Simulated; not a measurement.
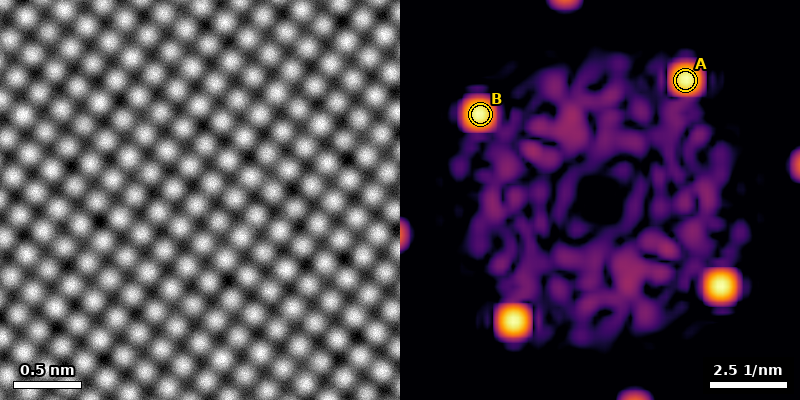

HAADF-like image of ThSi2 (I4_1/amd, No. 141) along [001]. Simulated incoherent Z contrast: every atom adds Z^1.8 spread by a probe of 1.30 Å full width; channelling and multiple scattering are left out. The probe carries 15 % of its weight in a tail 2.5 times as wide. The display is stretched by a gamma of 0.8; percentages refer to the linear signal. Shot noise and the speckle of an amorphous layer were added. Model: the end point of a relaxation at fixed volume with DFT PBE, scalar-relativistic, plane waves, PAW.

The right panel is the modulus of the image's Fourier transform on a logarithmic scale.

a = 4.136 Å, b = 4.136 Å, c = 14.423 Å, α = 90.00°, β = 90.00°, γ = 90.00°

**Index the marked spots and give their plane spacings (the zone axis points at the viewer; indices equivalent by symmetry, or all signs reversed, are as good).**

A: (0 -2 0), d = 2.07 Å; B: (200), d = 2.07 Å. A and B enclose 90°, and every spot obeys the zone law hu + kv + lw = 0 for [001].

Cost: the PBE fixed-volume relaxation behind this (6 atoms in its input) took 4.2 s on 8 threads (processor not recorded). The command was `dft run input.yaml --threads 8 --pin off --max-ram 12288MiB --backend cpu --events-out ev --progress --plain --runs-dir out`. The program was a development build.
